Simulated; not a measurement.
# Band-structure calculation, with input and output: ZrO₂

The run: band-structure calculation of ZrO₂ (Fm-3m, 3 atoms in the cell). Method and program: DFT PBE, scalar-relativistic, plane waves, PAW, no spin polarisation.

The structure was made by a generator, so it may or may not be a known phase.

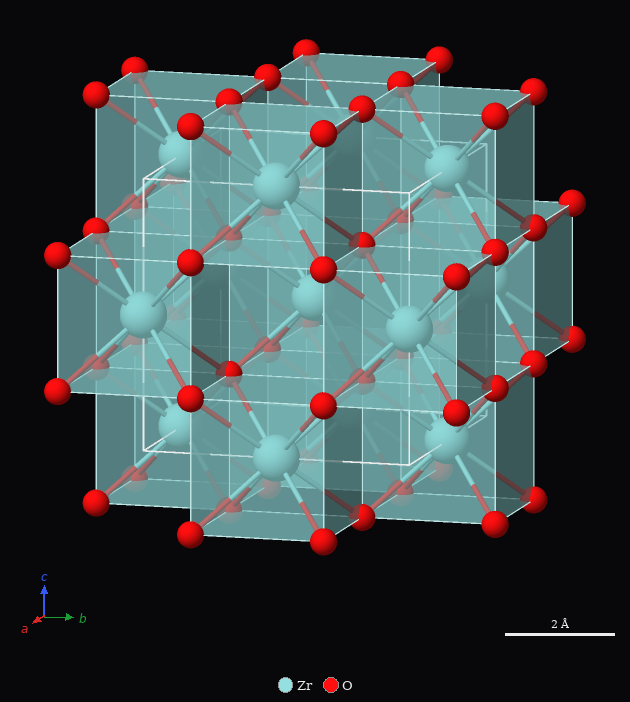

Figure 1. The structure (polyhedral view of the cell 4 times as large as that of the calculation, set on its symmetry axes, seen slightly off an axis; polyhedra are completed across the faces of the cell). An atom can appear more than once, as a periodic image.

Input file:
```yaml
crystal:
  lattice:
    - [0.0, 2.558001515, 2.558001515]
    - [2.558001515, 0.0, 2.558001515]
    - [2.558001515, 2.558001515, 0.0]
  atoms:
    - { symbol: Zr, position: [0.5, 0.5, 0.5] }
    - { symbol: O, position: [0.25, 0.25, 0.25] }
    - { symbol: O, position: [0.75, 0.75, 0.75] }
basis:
  ecutwfc: 420
kpoints:
  mp_grid: { grid: [8, 8, 8] }
  band_path:
    path:
      - [[0.0, 0.0, 0.0], [0.5, 0.0, 0.5], [0.625, 0.25, 0.625]]
      - [[0.375, 0.375, 0.75], [0.0, 0.0, 0.0], [0.5, 0.5, 0.5], [0.5, 0.25, 0.75], [0.5, 0.0, 0.5]]
    npoints: 14
hamiltonian:
  xc: pbe
scf:
  occupations: { method: gaussian, width: 0.02 }
  n_extra_bands: 7
output:
  forces: true
  stress: true
  eigenvalues: true
  populations: true
  dos: { projected: true, de: 0.02, nscf_kmesh: { grid: [12, 12, 12] } }
  bader: true
  write_density: true
  write_potential: true
  elf: true
  volumetric_format: npy
```

Machine: 1 thread of Intel Xeon @ 2.70GHz, 189 GiB of memory available, shared host.

Launch command:
```bash
dft run input.yaml --threads 1 --pin off --max-ram 2560MiB --backend cpu --events-out ev --progress --plain --runs-dir out
```

What the program printed:
```
scf.n_extra_bands = 7 over 12 filled bands (N_el = 24.0): the run solves 19 bands
Engine: dft, x86_64-unknown-linux-gnu
Pseudopotentials: kind: paw
Pseudopotential: Zr, paw, valence charge 12, recommended cutoff 420 eV (normal), Zr.paw
Pseudopotential: O, paw, valence charge 6, recommended cutoff 420 eV (normal), O.paw
Functional definition: PBE
  parameter kappa = 0.804
  parameter beta = 0.06672455060314922
  exchange = pbe_x(kappa = kappa, mu = beta*pi^2/3)
  correlation = pbe_c(beta = beta)
Crystal: 3 atoms, lattice volume = 33.476 Å³
Basis set: ecut = 420 eV, 645 PW (Γ), exchange–correlation on 50×50×50 points (8 copies of the dense FFT grid, shifted against one another)
Bands: 19, of which v1, the nominal top of the filled ones, is band 12 counted from 1 (11 counted from 0)
Symmetry: 48 space group operations
Space group: Fm-3m (ITA 225), of the structure as read, at distance tolerance 3.2e-5 Å
k-points: 29 of 512
Non-local potential: Zr, projectors of the file, l = 0: 3, l = 1: 2, l = 2: 2, l = 3: 2
Non-local potential: O, projectors of the file, l = 0: 2, l = 1: 2, l = 2: 1
PAW form: soft (Blöchl's): semilocal exchange-correlation on the pseudo side does not see the compensation charge
PAW one-centre angular grid: Zr, 590 points (default); XC on 64 Gauss nodes
PAW one-centre angular grid: O, 110 points (default); XC on 64 Gauss nodes
Initial density: superposition of atomic densities (neutral atoms: chi_scale 0, normalization atom), corrected by the library's trained network
Initial wavefunctions: pseudopotential atomic-orbital guess
Functional: x = pbe(κ = 0.804, μ = 0.2195149727645171), c = pbe(β = 0.06672455060314922)
SCF iter   1: F=—  HF=-5323.820741 eV  |F-HF|=—  |Δ(HF+E_count)|=         —  Δρ=2.18e-3  dr2=1.14e-3  ethr=1.77e-3  ⟨swp⟩=5.9  Hψ=2455  notcnv=0  defer=3
preconditioner: auto → none  [insulator: Δε(μ)=3.350 eV  Ē_g=19.441 eV  σ=0.020 eV  W_gap=1.00  n_scr=14 (ndim 8)  ℏωp=30.1 eV  f_vac=0.026  D(μ)=0.00/eV (n_scr^D=0)  ε∞_Penn≈3.4]
SCF iter   2: F=—  HF=-5323.820548 eV  |F-HF|=—  |Δ(HF+E_count)|=   1.93e-4  Δρ=1.50e-3  dr2=6.11e-4  ethr=4.75e-6  ⟨swp⟩=2.1  Hψ=1289  notcnv=0  defer=36
SCF iter   3: F=—  HF=-5323.820424 eV  |F-HF|=—  |Δ(HF+E_count)|=   1.25e-4  Δρ=5.71e-4  dr2=1.81e-5  ethr=2.55e-6  ⟨swp⟩=2.2  Hψ=774  notcnv=0  defer=36
SCF iter   4: F=—  HF=-5323.820341 eV  |F-HF|=—  |Δ(HF+E_count)|=   8.31e-5  Δρ=1.91e-4  dr2=2.31e-6  ethr=7.55e-8  ⟨swp⟩=2.0  Hψ=900  notcnv=0  defer=36
iter 5 did not close the SCF: its close was put off for the readings that it lacked (scf_convergence_deferred on its scf_iter line)
SCF iter   5: F=-5323.820350 eV  HF=-5323.820350 eV  |F-HF|=4.63e-8  |Δ(HF+E_count)|=   9.24e-6  Δρ=1.53e-5  dr2=3.09e-8  ethr=9.61e-9  ⟨swp⟩=2.0  Hψ=857  notcnv=0  defer=36
SCF iter   6: F=-5323.820350 eV  HF=-5323.820350 eV  |F-HF|=1.22e-10  |Δ(HF+E_count)|=   5.84e-8  Δρ=1.77e-6  dr2=7.46e-10  ethr=1.29e-10  ⟨swp⟩=8.9  Hψ=3166  notcnv=0
SCF 1 converged in 6 iterations: F = -5323.820350 eV  dr2 = 7.46e-10
  greatest PAW one-centre occupation: 0.995 electrons in one spin orbital (limit 2), on the Zr atom at site 0 (counted from 0), in its partial waves of l = 0
NSCF: frozen V_eff on 86 k-points
NSCF: frozen V_eff on 72 k-points
SCF converged after 6 iterations
Free energy (F): -5323.820350 eV
Harris-Foulkes:  -5323.820350 eV  (|F-HF|=1.22e-10)
Internal energy: -5323.820350 eV  (E = F + TS)
E sigma→0 (E₀):  -5323.820350 eV
Fermi energy:    13.563613 eV
--- Per-component energies (eV) ---
  E_band       = -66.691589
  E_kinetic    = 686.581968
  E_local      = -1151.751461  (includes V_loc(G=0)·N_el)
  E_nonlocal   = 171.102482
  E_hartree    = 379.874123
  E_xc         = -311.766727
  E_vxc        = -382.576478  (∫ρ·V_xc dr)
  E_paw        = -3268.711398  (= ΣΔE_a)
  E_vpaw       = -149.801077  (= ΣTr[D̂ρ^β])
  E_aug_tail   = 0.004986  (compensation charges beyond the density's cutoff)
  E_ewald      = -1829.154323
  E_smearing   = -0.000000  (= −TS)
  E_closure    = 0.000000  (closes the sum)
  Σ components = -5323.820350   (vs F -5323.820350, Δ=0.00e0)
--- Forces (eV/Å), atoms counted from 1 ---
  atom   1  Zr     0.00000000    -0.00000000     0.00000000
  atom   2  O      0.00000000    -0.00000000    -0.00000000
  atom   3  O     -0.00000000    -0.00000000    -0.00000000
  max |Σ_I F_I| component: 5.78e-18 eV/Å
--- Stress (GPa, compression-positive) ---
       -0.020784      -0.000000       0.000000
       -0.000000      -0.020784       0.000000
       -0.000000      -0.000000      -0.020784
  P = ⅓ Tr σ = -0.0208 GPa (-0.208 kbar)
--- Band table (eV; the first three rows and the last of 29) ---
  k-point 0: bands = ["-36.2492", "-14.0661", "-14.0661", "-14.0661", "-6.2196", "-3.7152", "6.7620", "6.7620", "6.7620", "11.3776", "11.3776", "11.3776", "15.2220", "15.2220", "18.3716", "21.0849", "21.0849", "21.0849", "26.1708"]
  k-point 1: bands = ["-36.2429", "-14.1695", "-14.0758", "-14.0758", "-6.0118", "-3.8656", "6.9094", "6.9094", "7.1684", "11.0114", "11.1052", "11.1052", "15.4975", "15.4975", "18.8411", "20.5857", "20.8655", "20.8655", "25.8113"]
  k-point 2: bands = ["-36.2276", "-14.4035", "-14.0992", "-14.0992", "-5.5600", "-4.1405", "7.2723", "7.2723", "8.1312", "10.2819", "10.6236", "10.6236", "15.8938", "15.8938", "18.6193", "20.4528", "20.4528", "20.8471", "25.0959"]
  k-point 28: bands = ["-36.1917", "-14.5026", "-14.5026", "-14.2330", "-4.5228", "-4.5228", "7.2289", "7.3083", "9.5543", "9.5543", "10.5467", "11.7080", "16.2811", "16.4093", "18.0612", "18.0612", "19.1855", "24.1311", "27.6629"]
--- Löwdin populations: 3 sites ---
  site symbol       q [e]
     0     Zr     10.5105
     1      O      6.6937
     2      O      6.6937
  spilling = 0.004253 (of n_electrons = 24.000000)
--- Bader charges: 3 sites ---
  site symbol  charge [e]  shift [e]
     0     Zr      2.6322     0.0008
     1      O     -1.3161     0.0004
     2      O     -1.3161     0.0004
  estimated error of the sums over rays = 2.4e-4 e
```

File bader_charges.tsv:
```
# site	symbol	x_ang	y_ang	z_ang	partial_charge_e	electrons	volume_ang3	relative_density_drop	shared_charge_e	partial_wave_shift_e
# quadrature_error_electrons = 2.4e-4
0	Zr	2.5580	2.5580	2.5580	2.63215	37.36785	9.96	-	2.63215	0.00078
1	O	1.2790	1.2790	1.2790	-1.31607	9.31607	11.76	-	-1.31607	0.00039
2	O	3.8370	3.8370	3.8370	-1.31608	9.31608	11.76	-	-1.31608	0.00039
```

File populations.tsv:
```
# site	symbol	l	j	q
# orbitals = lowdin
# n_electrons = 24.000000
# spilling = 0.004253
0	Zr	0_4S	-	1.954217
0	Zr	0_5S	-	0.421423
0	Zr	1_4P	-	5.984225
0	Zr	2_4D	-	2.150636
1	O	0_2S	-	1.724686
1	O	1_2P	-	4.969025
2	O	0_2S	-	1.724686
2	O	1_2P	-	4.969025
```

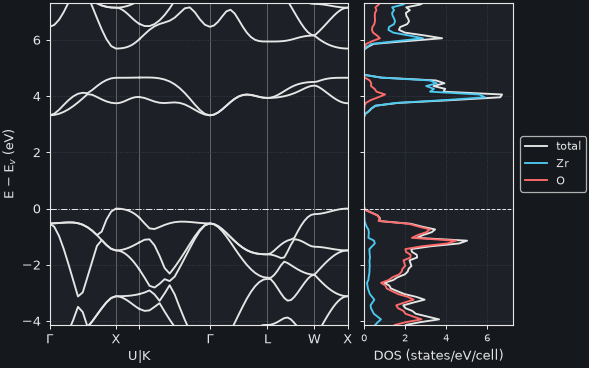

Figure 2. Band structure along Γ–X–U|K–Γ–L–W–X and density of states (projected on Löwdin-orthogonalised atomic shells), with energies from the valence-band top. There is a gap of 3.32 eV on this path, indirect, from X to Γ.

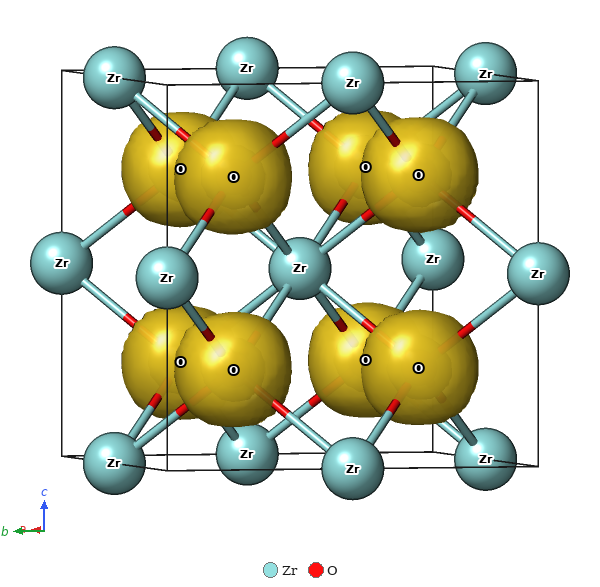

Figure 3. Isosurface of the electron localisation function at 0.75 (yellow), seen at an oblique angle. Only the valence region is drawn (cores and ρ < 0.01 e/Å³ removed). Sticks mark near contacts. The outline is the cell set on symmetry axes. Profiles from the grid: Zr–O (2.22 Å): the ELF peaks at about 0.85 in the valence shell of O, 0.6 Å from its nucleus, and drops to about 0.20 between the two atoms. The plotted fields are those of the smooth pseudo-waves, so they aren't physical inside the PAW spheres.

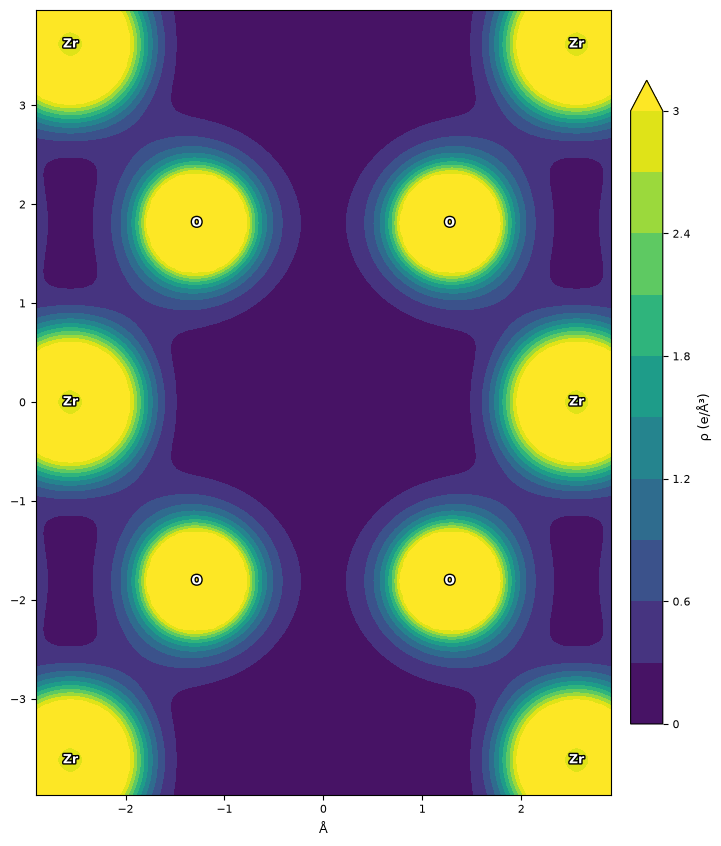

Figure 4. Valence pseudo-density on the (101) plane of the conventional cell. Atoms in the plane: Zr and O. Zr–O (2.22 Å): the density is about 0.51 e/Å³ at the midpoint. Away from the nuclei the density in this plane falls to 0.02 e/Å³ at its lowest.

Key numbers:

- outcome: converged
- space group (tolerance 0.01 Å): Fm-3m (225)
- electrons treated: 24
- free energy: −5323.8203 eV
- Fermi energy: 13.564 eV
- gap on the k-point mesh: 3.32 eV
- gap on the band path: 3.32 eV
- pressure: −0.02 GPa
- largest force (length of the vector): under 0.001 eV/Å
- wall time: 20 s
- peak memory: 0.34 GiB
